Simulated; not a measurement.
System: O, space group Fd-3m (No. 227) (one of a set of cubic test structures, which need not be the stable phase).

How it was computed, with a development build: equation of state of a cubic crystal from periodic Kohn-Sham density functional theory without spin, third-order Birch-Murnaghan fit to the free energies; pressure of the converged LAPW basis. Level: r2SCAN.

structure type diamond; atoms in cell 2; space group number 227; lattice centring face-centred primitive; k mesh 13×13×13; occupation method Fermi–Dirac; occupation width 0.1 eV; datasets all-electron LAPW; density tolerance 1e−09 eV; bands 12; dirac inner shells no; nucleus point; search for lower states default.

Describe the result: the energy above the lowest point and pressure against volume. The volume takes the values 9.83, 10.15, 10.47, 10.79, 11.11 Å³/atom.

A third-order Birch–Murnaghan fit gives V0 = 10.30 Å³/atom, B0 = 135 GPa and B′ = 4.4. The energy above the lowest point is 9.0 meV/atom at volume 9.83 Å³/atom and 22.4 meV/atom at 11.11 Å³/atom; the lowest computed point is at volume 10.15 Å³/atom (0.0 meV/atom). The pressure falls from 7.1 GPa at volume 9.83 Å³/atom to −8.6 GPa at 11.11 Å³/atom, and changes sign near 10.31 Å³/atom.

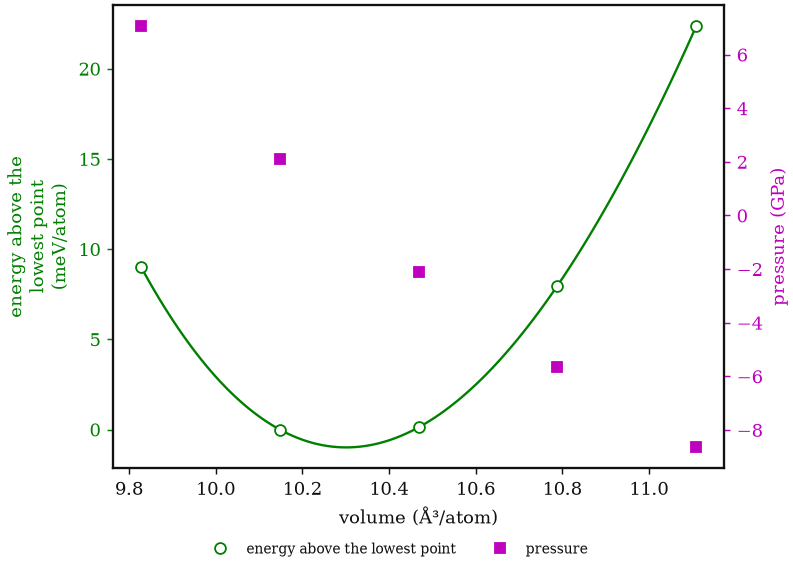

Limits of the calculation: cubic model structure, not the ambient form; modest k-mesh, values are not fully converged in k.
